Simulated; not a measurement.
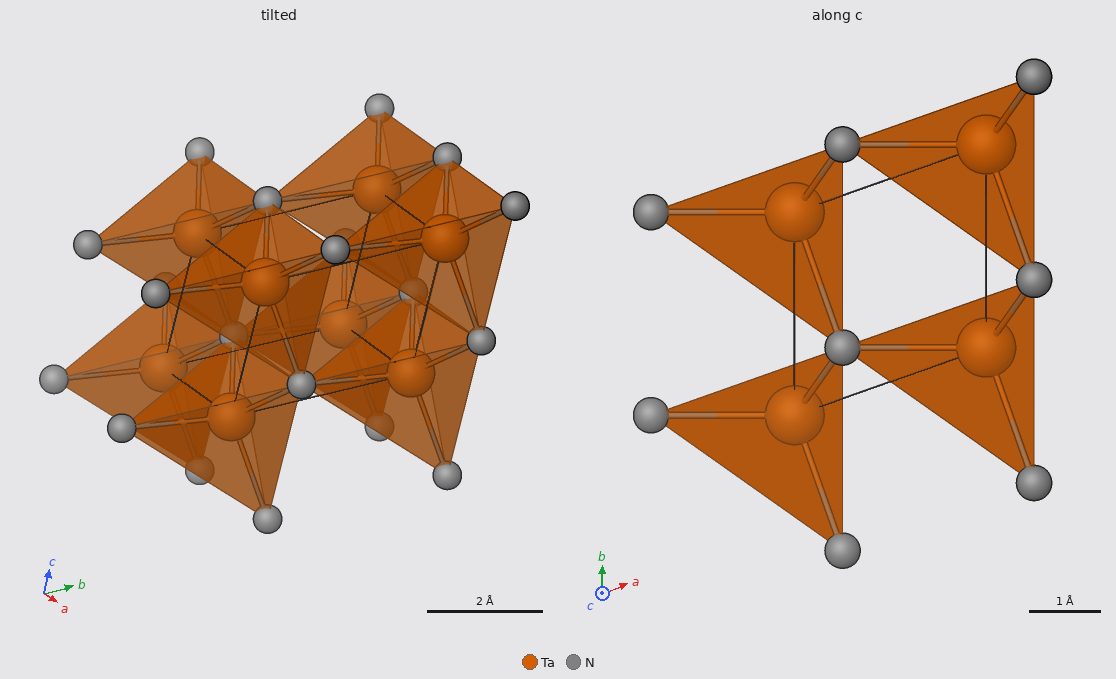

We look at a polyhedral model of the crystal slightly off an axis and along the c axis. The frame is the simulation cell; atoms at its boundary are shown with their periodic copies. Some neighbours outside the box are added.

Input deck:
```yaml
crystal:
  lattice:
    - [0.0, 2.3575646433, 2.3575646433]
    - [2.3575646433, 0.0, 2.3575646433]
    - [2.3575646433, 2.3575646433, 0.0]
  atoms:
    - { symbol: Ta, position: [0.0, 0.0, 0.0], spin: 0.05 }
    - { symbol: "N", position: [0.25, 0.25, 0.25] }
basis:
  ecutwfc: 500
  ecutrho_ratio: 4
kpoints:
  mp_grid: { grid: [12, 12, 12] }
hamiltonian:
  xc: r2scan
scf:
  occupations: { method: gaussian, width: 0.05 }
output:
  forces: true
  stress: true
  eigenvalues: true
  populations: true
magnetization:
  spin_polarized: true
```
Run as:
```sh
dft run input.yaml --threads 2 --pin off --max-ram 2662MiB --backend cpu --events-out ev --progress --plain --runs-dir out
```

Theory: DFT r2SCAN, scalar-relativistic, plane waves, PAW. Numerical settings: a kinetic-energy cutoff of 500 eV, Brillouin-zone sampling on a 12×12×12 mesh, Gaussian smearing of 0.05 eV, collinear spins.

### Classify it as metallic or gapped, with the value.

No gap: in this calculation bands cross the Fermi level.

### How far is the cell from zero pressure?

The computed pressure is 3.1 GPa (compressed: it would expand).

### Does the calculation give a magnetic state?

No: the moments vanish.

The structure was taken from a structure type filled with these elements by a generator (whether the compound takes this form wasn't checked). The cell was then set to another volume. It was the input of a calculation with the program.

The r2SCAN single point behind this (2 atoms in its input) took 9.7 s of wall time on 2 threads of Arm Neoverse V2, with a peak memory of 0.43 GiB. The host was shared with other jobs. The program was a development build.
